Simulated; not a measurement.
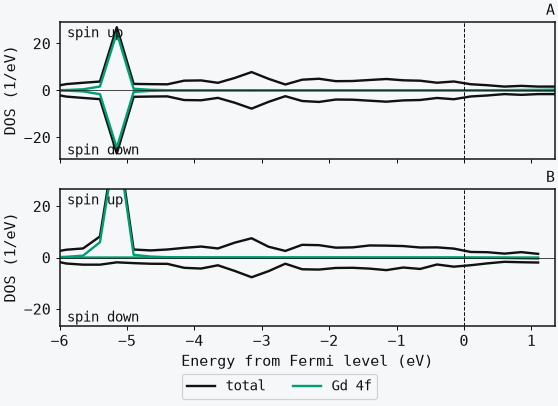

Spin-resolved densities of states of GdSi₂Os₂, space group I4/mmm, 10 atoms in the cell, in two magnetic states on the same cell (spin down negative; each from its own Fermi level). DFT with r2SCAN, PAW plane waves, spin-polarised, 5×5×5 k mesh, 500 eV cutoff.

Question: Which panel is which state: antiferromagnetic and ferromagnetic?

Answer: A is antiferromagnetic (net moment 0.0 μB, local moments 14.6 μB in all, metal); B is ferromagnetic (net moment 14.3 μB, local moments 14.7 μB in all, metal). Unequal spin channels mark a net moment; equal ones mean that moments cancel or are absent.

Question: Which of these states is lowest in energy?

Answer: The two lowest lie within 1 meV an atom, the ferromagnetic one lower, which is too close to call at this level.

The structure was built from a prototype or by substitution, so it need not be a known phase. The atoms aren't at rest in this cell (largest force 1.1 eV/Å), so the relaxed material can differ. Spin-orbit coupling is left out, which matters for Os and Gd.

Run times: of two timed runs behind this (inputs of 10 atoms), the shorter took 3.2 min of wall time and the longer 4.1 min, on 2 threads (processor not recorded). The program was a development build.
